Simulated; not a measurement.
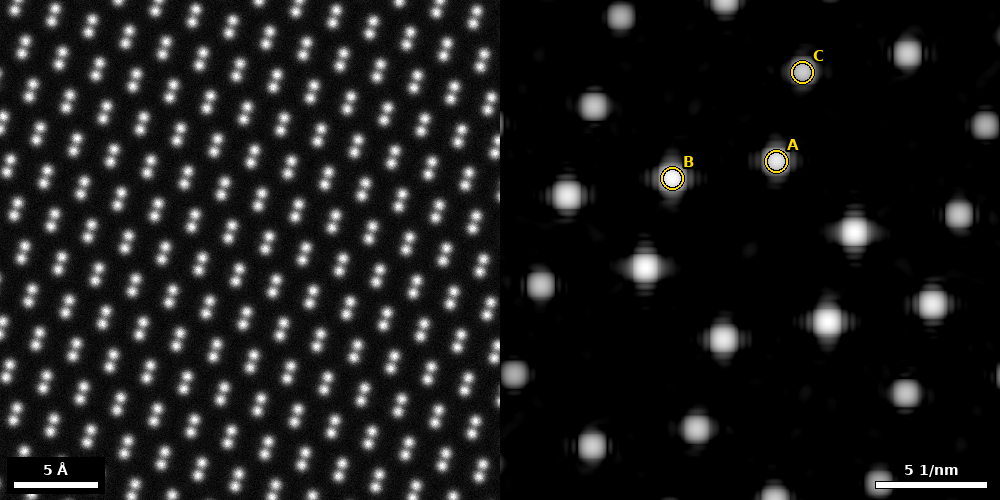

HAADF-like image of a crystal. The image is simulated as a sum over atoms of Z^1.7, blurred by a 0.50 Å probe (no channelling). The probe carries 25 % of its weight in a tail 2.5 times as wide. The display is stretched by a gamma of 0.8; percentages refer to the linear signal. Shot noise was added.

The right panel is the modulus of the image's Fourier transform on a logarithmic scale.

Which lattice spacings do the marked spots stand for, and what angle do A and B enclose?

A: 2.4 Å, B: 2.1 Å, C: 1.2 Å; A and B enclose about 64°.

The crystal is Ir (P6_3/mmc, No. 194) along [101]; the spots are (010), (-1 1 1) and (020). Atomic positions: the geometry relaxed at fixed volume with DFT HSE06, scalar-relativistic, plane waves, PAW; the starting structure was generated, so it need not be a known form of this composition.

Time and hardware: the HSE06 fixed-volume relaxation behind this (2 atoms in its input) took 28 s of wall time on 4 threads (processor not recorded). The program was a development build.
